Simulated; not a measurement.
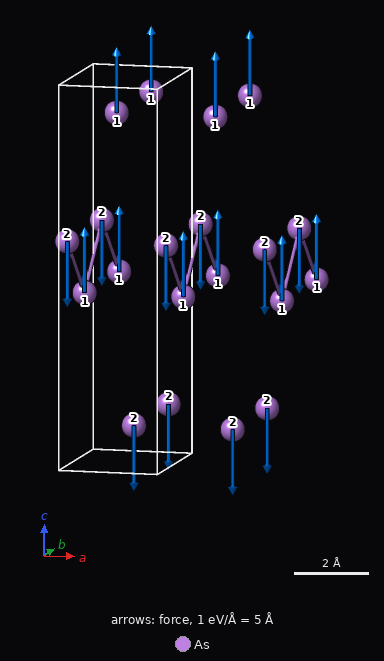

Starting geometry of solid As (a generated structure, set up in Imma) with the computed forces as blue arrows. A ball-and-stick model of the conventional cell (2 times the calculation's cell), repeated 2 × 2 × 1 with one cell outlined, seen slightly off an axis. Lengths and directions refer to the drawn axes.

All numbers below come from an electronic-structure code, DFT PBE, scalar-relativistic, plane waves, PAW. Settings: plane-wave cutoff 420 eV; k-point mesh 24 × 24 × 24; occupations gaussian; smearing width 0.1 eV; no spin polarisation; cell and atoms relaxed; force threshold 0.01 eV/Å; at most 80 steps.

Is this structure relaxed? If not, where do the atoms go?

It isn't relaxed: the largest force vector, on As atoms, is 0.37 eV/Å. The atoms end up moving mostly along the starting forces (cosine between the two patterns 1.00). Over 8 accepted moves (10 points after the start) the energy falls by 72.9 meV per cell of the calculation. The largest force component goes from 0.37 to 0.0021 eV/Å. The pressure goes from −0.64 to −0.01 GPa. The SCF was repeated twice at an unchanged geometry on a basis and grid sized afresh for the cell, which shifted the energy by 1.1 meV per cell of the calculation at most. The largest moves relative to the cell, 0.092 Å, are those of As1 and As2. As1 goes along +c. The volume changes by +8.6 %, with a 2.770 → 2.846 Å (+2.7 %), b 3.756 → 3.571 Å (−4.9 %), c 10.606 → 11.795 Å (+11.2 %). Near-neighbour distances that change, for instance: As1–As2 2.538 → 2.475 Å. Bond angles that change, for instance: As2–As1–As2 95.4° → 92.3°. The space group stays Imma (No. 74).

Timing: the PBE cell relaxation behind this (2 atoms in its input) took 25 min on one thread of Arm Neoverse V1, with a peak memory of 1.8 GiB. Launch command: `dft run input.yaml --threads 1 --pin off --max-ram 2560MiB --backend cpu --events-out ev --progress --plain --runs-dir out`. The host was shared with other jobs. The program was a development build.
